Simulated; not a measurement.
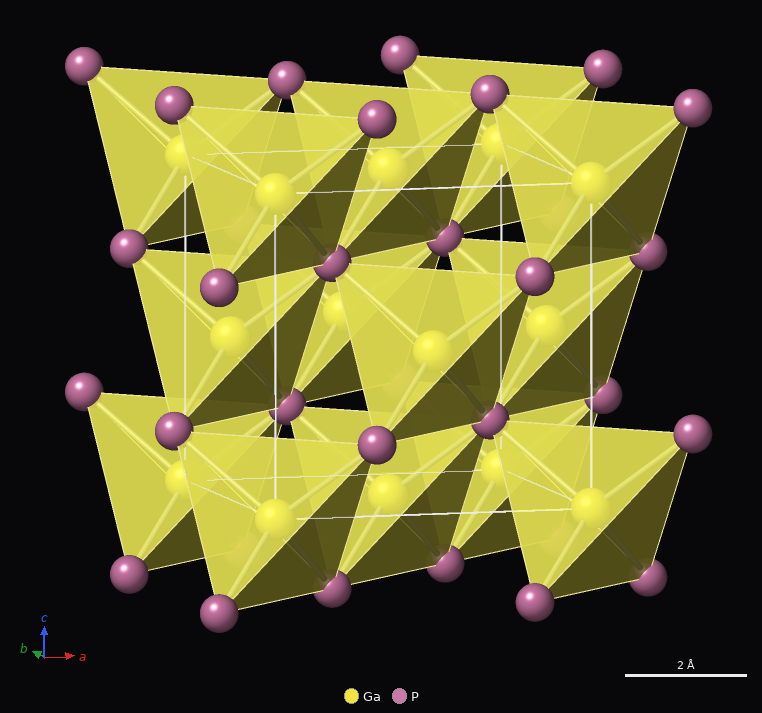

This polyhedral model is shown slightly off an axis. The frame is the conventional unit cell; atoms at its boundary are shown with their periodic copies. Some atoms of the next cells are drawn as well.

GaP, zinc blende (sphalerite type), space group F-43m (No. 216), a = 5.451 Å, b = 5.451 Å, c = 5.451 Å, α = 90.00°, β = 90.00°, γ = 90.00°. Its origin is a structure type filled with these elements by a generator (whether the compound takes this form wasn't checked). Earlier steps of the study may have refined or changed the cell and positions. It was run through an electronic-structure code as a DFT input.

This one geometry was computed with an electronic-structure code (DFT, plane waves, PAW) at four levels of theory: r2SCAN, r2SCAN with spin-orbit coupling, PBE and HSE06. It was relaxed beforehand with r2SCAN.

Q: Which level gives the highest pressure at this volume, and what does that say about its equilibrium volume?

A: Highest: PBE (2.5 GPa), which points to the largest equilibrium volume. Lowest, with the smallest volume: r2SCAN (0.0 GPa) and r2SCAN with spin-orbit coupling (0.0 GPa). Levels within 0.5 GPa of each other can't be told apart.

Q: How does the band gap change with the level of theory?

A: PBE: a gap of 1.59 eV, indirect; r2SCAN with spin-orbit coupling: a gap of 1.82 eV, indirect; r2SCAN: a gap of 1.84 eV, indirect; HSE06: a gap of 2.26 eV, indirect.

Q: Collect the results in a table.

A:
| level | cutoff (eV) | k-mesh of the run's cell | gap (eV) | pressure (GPa) |
| --- | --- | --- | --- | --- |
| r2SCAN | 500 | 8×8×8 | 1.84 | 0.0 |
| r2SCAN with spin-orbit coupling | 500 | 8×8×8 | 1.82 | 0.0 |
| PBE | 420 | 8×8×8 | 1.59 | 2.5 |
| HSE06 | 420 | 6×6×6 | 2.26 | 0.7 |

Gaps are taken on the k-mesh, the band path or extra points of each run.

Cost: 4 timed runs behind this (inputs of 2 atoms) took 1.1 to 17 s of wall time each, on 2 threads of AMD EPYC 7R13 (Zen 3), plus one NVIDIA H100 GPU for 2 of the runs. Among them: PBE single point, 1.1 s on 2 threads; r2SCAN single point, 1.9 s on 2 threads; HSE06 single point, 17 s on one NVIDIA H100 GPU, with 2 threads. Each time covers all that its run computed. The hosts were shared with other jobs. The program was a development build.
